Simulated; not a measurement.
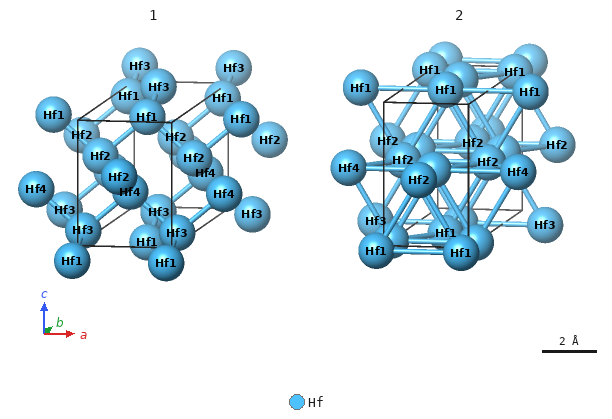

Two geometries of solid Hf (built on the black phosphorus_64 type) (coarse preliminary run), drawn at one scale. One is the start of a relaxation, the other its converged end. A ball-and-stick model of the conventional cell (2 times the calculation's cell), seen slightly off an axis. Lengths and directions refer to the drawn axes.

Theory: DFT r2SCAN, scalar-relativistic, plane waves, PAW. Settings: plane-wave cutoff 500 eV; k-point mesh 6 × 6 × 4; occupations gaussian; smearing width 0.1 eV; no spin polarisation; cell and atoms relaxed; force threshold 0.04 eV/Å; at most 70 steps.

Which of the two is the end point?

Answer. Structure 2 is the relaxed one. Case: black phosphorus type (Cmce, No. 64). The largest moves relative to the cell, 0.63 Å, are those of Hf1, Hf2, Hf3 and Hf4. Hf1 goes along [0 −1 2]. Cell: a 3.540 → 3.195 Å (−9.8 %), b 11.230 → 10.688 Å (−4.8 %), c 4.685 → 5.358 Å (+14.4 %). Volume −1.8 %. Some distances before and after: Hf1–Hf3 3.937 → 2.915 Å, Hf1–Hf2 2.320 → 3.119 Å, Hf1–Hf3 (another image) 2.357 → 2.906 Å, Hf1–Hf2 (another image) 3.644 → 3.119 Å. New near contacts form: Hf1–Hf3 (3.94 → 2.91 Å), Hf2–Hf4 (3.94 → 2.91 Å). Bond angles that change, for instance: Hf2–Hf1–Hf2 99.5° → 61.6°, Hf2–Hf1–Hf3 103.4° → 90.0°. The space group (tolerance 0.01 Å) goes from Cmce (No. 64) to Fmmm (No. 69). The energy falls by 10.904 eV per cell of the calculation in 8 accepted moves (9 points after the start). Largest force component: 5.2 eV/Å at the start, 0.0095 eV/Å at the end. The pressure goes from 20.10 to −0.06 GPa. The SCF was repeated once at an unchanged geometry on a basis and grid sized afresh for the cell, which shifted the energy by 0.8 meV per cell of the calculation at most.

Time and hardware: the r2SCAN cell relaxation behind this (4 atoms in its input) took 97 s (wall time) on 4 threads (processor not recorded). The program was a development build.
